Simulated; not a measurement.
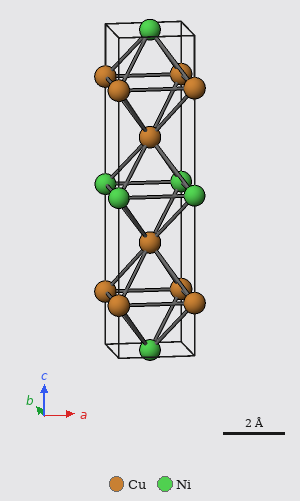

Phonons of crystalline Cu$_{2}$Ni (a generated structure), space group I4/mmm (No. 139), at the zone centre. Style: ball-and-stick. Shown: the conventional cell (2 times the calculation's cell), slightly off an axis. Lengths and directions refer to the drawn axes.

Theory: DFT PBE, scalar-relativistic, plane waves, PAW.

Input
```yaml
crystal:
  lattice:
    - [0.0, 1.794538084, 5.3823476688]
    - [1.7945432173, 0.0, 5.3823476688]
    - [1.7945432173, 1.794538084, 0.0]
  atoms:
    - { symbol: Cu, position: [0.1644672989, 0.1644672989, 0.8355327011] }
    - { symbol: Cu, position: [0.8355327011, 0.8355327011, 0.1644672989] }
    - { symbol: Ni, position: [0.5, 0.5, 0.5] }
basis:
  ecutwfc: 420
kpoints:
  mp_grid: { grid: [20, 20, 20] }
hamiltonian:
  xc: pbe
scf:
  occupations: { method: fermi_dirac, width: 0.15 }
output:
  eigenvalues: true
phonons:
  method: dfpt
  eigenvectors: true
```

Launched with:
```bash
dft run input.yaml --threads 4 --pin off --max-ram 8192MiB --backend cpu --events-out ev --progress --plain --runs-dir out
```

The frequencies depend somewhat on the k-mesh and the smearing.

Q: Give the spectrum at this point.

A: The calculation's cell holds 3 atoms, so there are 6 optical modes, in 4 levels. The optical modes span E_g + E_u + A₁g + A₂u. No level is unstable.

```csv
level,symmetry,frequency (cm⁻¹),activity
1,E_g,153,Raman-active
2,E_u,170,infrared-active
3,A₁g,223,Raman-active
4,A₂u,241,infrared-active
```

In this calculation the crystal has no gap, so free carriers would screen its infrared response.

The displacement patterns (one member of each degenerate set):

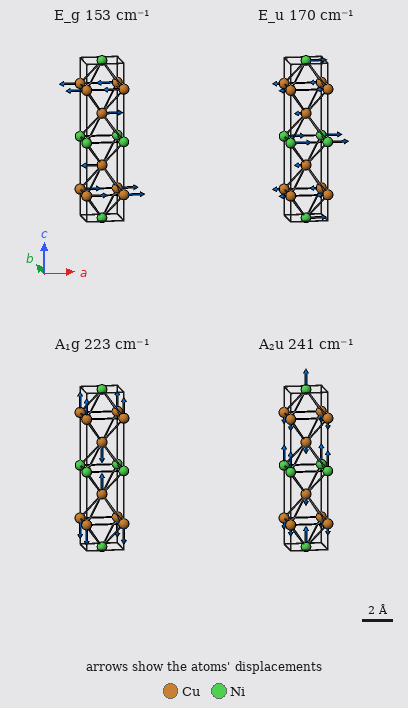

Limits of the set-up: an element that often carries a moment was run without spin polarisation.

Cost: the PBE phonon run behind this took 61 min of wall time on 4 threads of Arm Neoverse N1, with a peak memory of 5.3 GiB. The host was shared, so the time is rough. The program was a development build.
